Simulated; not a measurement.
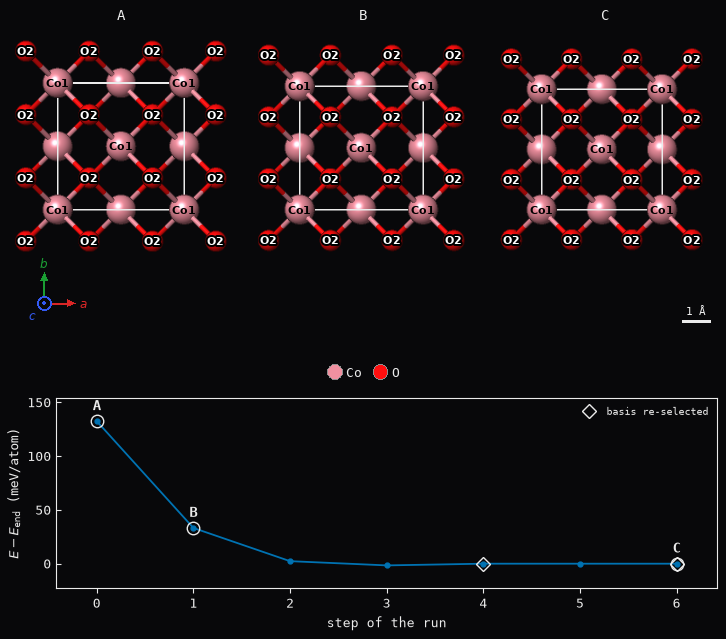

Frames of a relaxation of crystalline CoO (built on the zinc blende type), marked on the history of the run. Style: ball-and-stick. Shown: the conventional cell (4 times the calculation's cell), along the c axis. Lengths and directions refer to the drawn axes.

Case: no spin polarisation.

Level of theory: DFT r2SCAN, scalar-relativistic, plane waves, PAW. Set-up: plane-wave cutoff 500 eV; k-point mesh 14 × 14 × 14; occupations gaussian; smearing width 0.02 eV; no spin polarisation; cell and atoms relaxed; force threshold 0.01 eV/Å; at most 60 steps.

**Describe the path.**

The atoms keep their places relative to the cell (all moves are under 0.005 Å). The drawn cell changes as follows: a = b = c 4.542 → 4.320 Å (−4.9 %); the volume changes by −14.0 %. Among the contacts that change: Co1–O2 1.967 → 1.870 Å. The space group stays F-43m (No. 216). The energy falls by 133 meV per atom in 4 accepted moves (6 points after the start). All forces vanish by symmetry, so only the cell relaxes. Pressure: −22.47 GPa at the start and 0.00 GPa at the end. At 2 points the geometry stayed and the basis and grid were re-selected for the new cell (energy shift of 1.6 meV per atom at most each time). Cost: 44 s on 1 thread of Intel(R) Xeon(R) 6975P-C (Granite Rapids), on a shared host, peak memory 0.46 GiB. Energy changes below include the shifts from bases selected anew. From step 0 to 1: volume −7.4 %, energy −99.3 meV per atom. From step 1 to 6: volume −7.1 %, energy −33.2 meV per atom.

Limits of the set-up: an element that often carries a moment was run without spin polarisation.
